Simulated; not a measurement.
# CsH: a changed input and its effect

System: CsH (R3m, 2 atoms in the cell).
Method of run 1: DFT, r2SCAN, plane waves, PAW, no spin polarisation.

The structure was built on a prototype by a generator. The geometry comes from this level: r2SCAN (a point of a series of strains). Text and figures count atoms from 1; the logs count them from 0 in places.

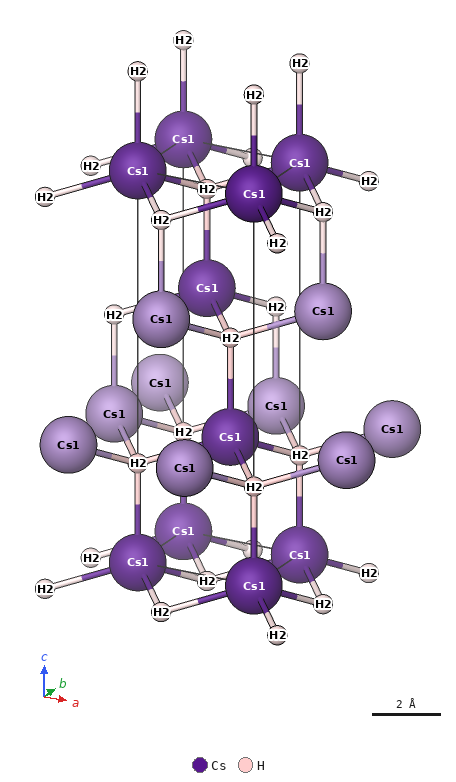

Figure 1. The structure as given in the input (ball-and-stick view of the cell 3 times as large as that of the calculation, set on its symmetry axes, seen slightly off an axis; neighbours outside the cell are drawn fainter; atoms are numbered from 1 in the order of the input).

## The input, run 1
```yaml
crystal:
  lattice:
    - [-0.0533596659, 3.4418149542, 3.4418149542]
    - [3.4418149542, -0.0533596659, 3.4418149542]
    - [3.4418149542, 3.4418149542, -0.0533596659]
  atoms:
    - { symbol: Cs, position: [-0.0015182345, -0.0015182345, -0.0015182345] }
    - { symbol: H, position: [0.2515182345, 0.2515182345, 0.2515182345] }
kpoints:
  mp_grid: { grid: [6, 6, 6] }
  band_path:
    path:
      - [0.0, 0.0, 0.0]
      - [-0.5, -0.5, 0.0]
      - [-0.375, -0.375, 0.25]
      - [-0.375, 0.0, 0.375]
      - [0.0, 0.0, 0.5]
      - [-0.5, -0.25, 0.25]
    npoints: 1
hamiltonian:
  xc: r2scan
scf:
  occupations: { method: fixed }
  n_extra_bands: 4
output:
  forces: true
  stress: true
  eigenvalues: true
```

Command:
```bash
dft run input.yaml --threads 4 --pin off --max-ram 3686MiB --backend cpu --events-out ev --progress --plain --runs-dir out
```

Hardware: 4 threads of an x86-64 CPU, shared host.

## Output, shortened to warnings, some set-up lines, iterations and results (run 1)
```
Basis set: ecut = 500 eV, 2097 PW (Γ), exchange–correlation on 144×144×144 points (64 copies of the dense FFT grid, shifted against one another)
Symmetry: 6 space group operations
k-points: 32 of 216 (time reversal used)
Initial density: superposition of atomic densities (neutral atoms: chi_scale 0, normalization atom), corrected by the library's trained network
[...]
SCF iter   1: F=—  HF=-5702.202514 eV  |F-HF|=—  |Δ(HF+E_count)|=         —  Δρ=3.34e-3  dr2=1.15e-2  dr2_τ=8.59e-4  ethr=1.77e-3  ⟨swp⟩=4.9  Hψ=1881  notcnv=0  defer=55
SCF iter   2: F=—  HF=-5702.208420 eV  |F-HF|=—  |Δ(HF+E_count)|=   5.91e-3  Δρ=1.14e-3  dr2=8.12e-4  dr2_τ=6.77e-5  ethr=1.15e-4  ⟨swp⟩=3.0  Hψ=826  notcnv=0  defer=58
SCF iter   3: F=—  HF=-5702.208930 eV  |F-HF|=—  |Δ(HF+E_count)|=   5.10e-4  Δρ=3.54e-4  dr2=7.58e-5  dr2_τ=6.37e-6  ethr=8.12e-6  ⟨swp⟩=2.5  Hψ=495  notcnv=0  defer=60
SCF iter   4: F=—  HF=-5702.209010 eV  |F-HF|=—  |Δ(HF+E_count)|=   8.05e-5  Δρ=3.60e-5  dr2=5.34e-7  dr2_τ=4.77e-8  ethr=7.58e-7  ⟨swp⟩=3.0  Hψ=516  notcnv=0  defer=60
SCF iter   5: F=-5702.209011 eV  HF=-5702.209011 eV  |F-HF|=9.74e-8  |Δ(HF+E_count)|=   9.61e-7  Δρ=8.54e-6  dr2=3.50e-8  dr2_τ=3.06e-9  ethr=5.34e-9  ⟨swp⟩=2.2  Hψ=430  …
SCF iter   6: F=-5702.209011 eV  HF=-5702.209011 eV  |F-HF|=1.63e-10  |Δ(HF+E_count)|=   1.11e-7  Δρ=1.07e-6  dr2=1.06e-9  dr2_τ=5.88e-11  ethr=3.50e-10  ⟨swp⟩=7.3  Hψ=2032  …
SCF 1 converged in 6 iterations: F = -5702.209011 eV  dr2 = 1.06e-9
NSCF: frozen V_eff on 6 k-points
SCF converged after 6 iterations
Free energy (F): -5702.209011 eV
Harris-Foulkes:  -5702.209011 eV  (|F-HF|=1.63e-10)
Internal energy: -5702.209011 eV  (E = F + TS)
E sigma→0 (E₀):  -5702.209011 eV
Fermi energy:    1.322409 eV
--- Per-component energies (eV) ---
  E_band       = -79.777916
  E_kinetic    = 155.586102
  E_local      = -333.188146  (includes V_loc(G=0)·N_el)
  E_nonlocal   = 30.569088
  E_hartree    = 115.363379
  E_xc         = -171.679665
  E_vxc        = -150.520120  (∫ρ·V_xc dr)
  E_paw        = -5093.713735  (= ΣΔE_a)
  E_vpaw       = -20.306502  (= ΣTr[D̂ρ^β])
  E_aug_tail   = -0.000392  (compensation charges beyond the density's cutoff)
  E_vtau       = 7.355179  (kinetic-family band-sum trace: ∫τ·v_τ [+ j·A + Jᵃ·Aᵃ] dr)
  E_ewald      = -405.195521
  E_core_change = 0.049879  (= ΣΔE_core)
  E_smearing   = -0.000000  (= −TS)
  E_closure    = 0.000000  (closes the sum)
  Σ components = -5702.209011   (vs F -5702.209011, Δ=0.00e0)
--- Forces (eV/Å), atoms counted from 1 ---
  atom   1  Cs    -0.00295193    -0.00295193    -0.00295193
  atom   2  H      0.00295719     0.00295719     0.00295719
  max |Σ_I F_I| component: 5.26e-6 eV/Å
--- Stress (GPa, compression-positive) ---
        0.165993       0.033490       0.033490
        0.033490       0.165993       0.033490
        0.033490       0.033490       0.165993
  P = ⅓ Tr σ = 0.1660 GPa (1.660 kbar)
```

For run 2 the input was changed thus:
```diff
-  xc: r2scan
+  xc: pbe
-  occupations: { method: fixed }
+  occupations: { method: fermi_dirac, width: 0.02 }
+  write_density: true
+  write_potential: true
+  elf: true
+  volumetric_format: npy
```

How does run 2 compare with run 1?

The total energies belong to different methods, so their difference says nothing on which is more stable or more accurate. The gap on the mesh goes from 3.14 to 2.87 eV. The functional changes from r2SCAN to PBE. The number of SCF iterations is the same. The default cutoff goes from 500 to 420 eV with the change. The plane waves at Γ go from 2097 to 1639.

## Output, shortened to warnings, some set-up lines, iterations and results (run 2)
```
Basis set: ecut = 420 eV, 1639 PW (Γ), exchange–correlation on 72×72×72 points (8 copies of the dense FFT grid, shifted against one another)
Symmetry: 6 space group operations
k-points: 32 of 216 (time reversal used)
Initial density: superposition of atomic densities (neutral atoms: chi_scale 0, normalization atom), corrected by the library's trained network
[...]
SCF iter   1: F=—  HF=-5686.845411 eV  |F-HF|=—  |Δ(HF+E_count)|=         —  Δρ=1.05e-3  dr2=1.52e-3  ethr=1.77e-3  ⟨swp⟩=6.2  Hψ=2461  notcnv=0
SCF iter   2: F=—  HF=-5686.846250 eV  |F-HF|=—  |Δ(HF+E_count)|=   8.39e-4  Δρ=4.71e-4  dr2=1.96e-4  ethr=1.52e-5  ⟨swp⟩=2.6  Hψ=803  notcnv=0
SCF iter   3: F=—  HF=-5686.846544 eV  |F-HF|=—  |Δ(HF+E_count)|=   2.94e-4  Δρ=1.41e-4  dr2=2.07e-5  ethr=1.96e-6  ⟨swp⟩=2.8  Hψ=539  notcnv=0
SCF iter   4: F=—  HF=-5686.846593 eV  |F-HF|=—  |Δ(HF+E_count)|=   4.90e-5  Δρ=2.38e-5  dr2=3.29e-7  ethr=2.07e-7  ⟨swp⟩=2.1  Hψ=483  notcnv=0
SCF iter   5: F=-5686.846594 eV  HF=-5686.846594 eV  |F-HF|=8.93e-8  |Δ(HF+E_count)|=   4.30e-7  Δρ=7.06e-6  dr2=4.95e-8  ethr=3.29e-9  ⟨swp⟩=2.4  Hψ=433  notcnv=0
SCF iter   6: F=-5686.846594 eV  HF=-5686.846594 eV  |F-HF|=1.60e-8  |Δ(HF+E_count)|=   8.63e-8  Δρ=3.00e-6  dr2=8.65e-9  ethr=4.95e-10  ⟨swp⟩=6.0  Hψ=1493  notcnv=0
SCF 1 converged in 6 iterations: F = -5686.846594 eV  dr2 = 8.65e-9
NSCF: frozen V_eff on 6 k-points
SCF converged after 6 iterations
Free energy (F): -5686.846594 eV
Harris-Foulkes:  -5686.846594 eV  (|F-HF|=1.60e-8)
Internal energy: -5686.846594 eV  (E = F + TS)
E sigma→0 (E₀):  -5686.846594 eV
Fermi energy:    2.985137 eV
--- Per-component energies (eV) ---
  E_band       = -74.806434
  E_kinetic    = 155.350207
  E_local      = -333.663732  (includes V_loc(G=0)·N_el)
  E_nonlocal   = 31.451441
  E_hartree    = 115.693502
  E_xc         = -183.344089
  E_vxc        = -138.073275  (∫ρ·V_xc dr)
  E_paw        = -5067.137319  (= ΣΔE_a)
  E_vpaw       = -21.256829  (= ΣTr[D̂ρ^β])
  E_aug_tail   = -0.001083  (compensation charges beyond the density's cutoff)
  E_ewald      = -405.195521
  E_smearing   = -0.000000  (= −TS)
  E_closure    = 0.000000  (closes the sum)
  Σ components = -5686.846594   (vs F -5686.846594, Δ=0.00e0)
--- Forces (eV/Å), atoms counted from 1 ---
  atom   1  Cs    -0.00060881    -0.00060881    -0.00060881
  atom   2  H      0.00060466     0.00060466     0.00060466
  max |Σ_I F_I| component: 4.15e-6 eV/Å
--- Stress (GPa, compression-positive) ---
        0.182221       0.042728       0.042728
        0.042728       0.182221       0.042728
        0.042728       0.042728       0.182221
  P = ⅓ Tr σ = 0.1822 GPa (1.822 kbar)
```

## The two runs side by side

| quantity | run 1 | run 2 |
| --- | --- | --- |
| outcome | converged | converged |
| free energy per atom (eV) | −2851.1045 | −2843.4233 |
| gap on the mesh (eV) | 3.14 | 2.87 |
| pressure (GPa) | 0.17 | 0.18 |
| largest force (eV/Å) | 0.005 | 0.001 |
| SCF iterations | 6 | 6 |
| irreducible k-points | 32 | 32 |
| plane waves at Γ | 2097 | 1639 |
| wall time (shared host) | 6 s | 3.1 s |
